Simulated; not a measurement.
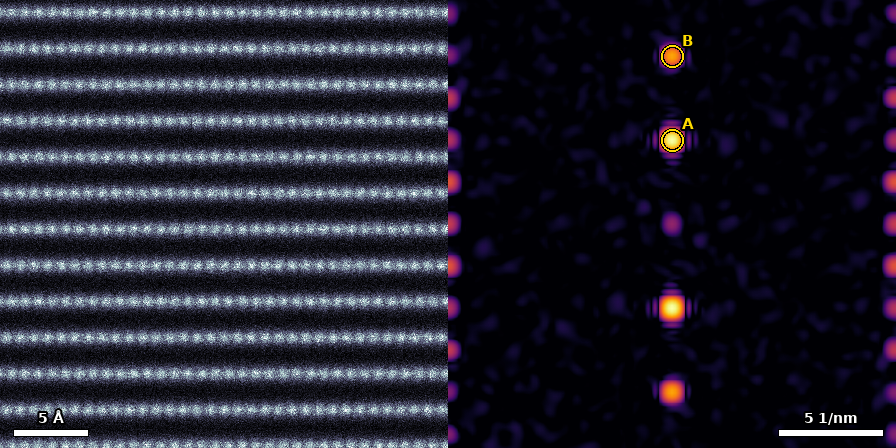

Integrated-DPC-like image of Pt (P6_3/mmc, No. 194) along [310]. Simulated as the projected potential of neutral atoms (B = 0.5 Å²) blurred by a 0.50 Å probe, the thin-sample limit of integrated differential phase contrast. Shot noise was added. Structure used: the geometry given to an electronic-structure calculation, possibly off equilibrium; the starting structure was generated, so it need not be a known form of this composition.

The right panel is the modulus of the image's Fourier transform on a logarithmic scale.

a = 2.814 Å, b = 2.814 Å, c = 4.896 Å, α = 90.00°, β = 90.00°, γ = 120.00°

### Index the marked spots and give their plane spacings (the zone axis points at the viewer; indices equivalent by symmetry, or all signs reversed, are as good).

A: (0 0 -2), d = 2.45 Å; B: (0 0 -4), d = 1.22 Å. A and B enclose 0°, and every spot obeys the zone law hu + kv + lw = 0 for [310].

The run behind this (2 atoms in its input) took 1.9 s of wall time on 2 threads (processor not recorded). The program was a development build.
